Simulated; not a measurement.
Structure (in its standard cell), the geometry relaxed with DFT, PAW plane waves, pbe; the starting structure was generated, so it need not be a known form of this composition:

```
Au In
1.0
     6.69754    0.00000    0.00000
     0.00000    6.69754    0.00000
     0.00000    0.00000    6.69754
Au In
4 8
Direct
  0.00000 0.00000 0.00000
  0.00000 0.50000 0.50000
  0.50000 0.00000 0.50000
  0.50000 0.50000 0.00000
  0.25000 0.75000 0.75000
  0.25000 0.25000 0.75000
  0.25000 0.25000 0.25000
  0.25000 0.75000 0.25000
  0.75000 0.75000 0.25000
  0.75000 0.25000 0.25000
  0.75000 0.25000 0.75000
  0.75000 0.75000 0.75000
```

What does the kinematic electron diffraction pattern along [110] look like at 300 kV (B = 0.5 Å²)?

Answer. The spots form a centred rectangular net with both shortest vectors at d = 3.87 Å, 70.5° apart. They are -1 1 -1 and -1 1 1. The pattern has symmetry 2mm. The lattice centring (F) removes all reflections that break h + k = 2n, h + l = 2n.

Strongest reflections with d > 1.19 Å, one of each family (|F|² from tabulated Gaussian fits of the electron scattering factors, times a small damping for the curvature of the Ewald sphere):

| hkl | d (Å) | I (strongest = 100) |
| --- | --- | --- |
| 2 -2 0 | 2.368 | 100 |
| 0 0 4 | 1.674 | 54 |
| 2 -2 4 | 1.367 | 35 |
| 1 -1 1 | 3.867 | 25 |
| 1 -1 3 | 2.019 | 12 |
| 0 0 2 | 3.349 | 10 |

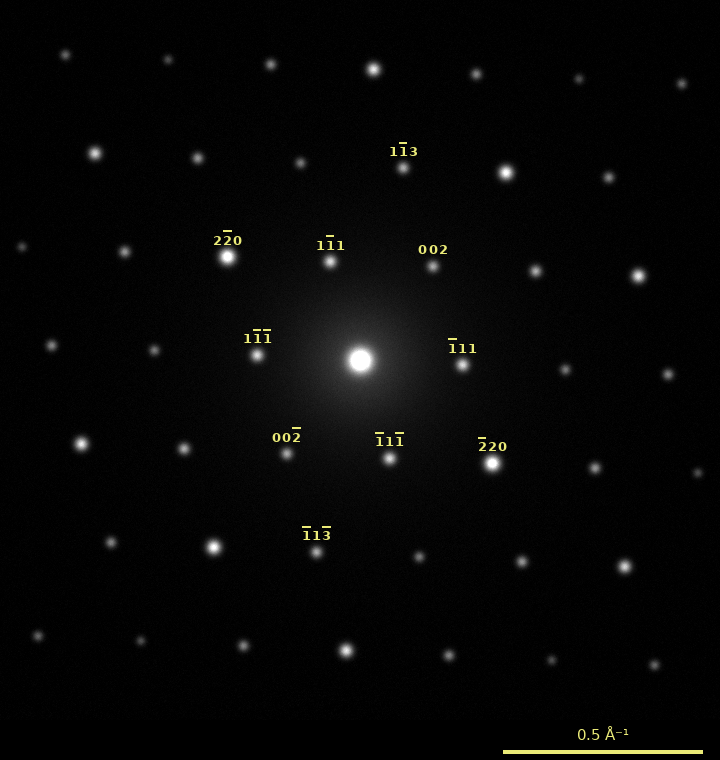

Calculated pattern, seen from the source side with [110] pointing towards the source.

The run behind this (3 atoms in its input) took 24 s (wall time) on 2 threads (processor not recorded). Launch command: `dft run input.yaml --threads 2 --pin off --max-ram 3584MiB --backend cpu --events-out ev --progress --plain --runs-dir out`. The program was a development build.
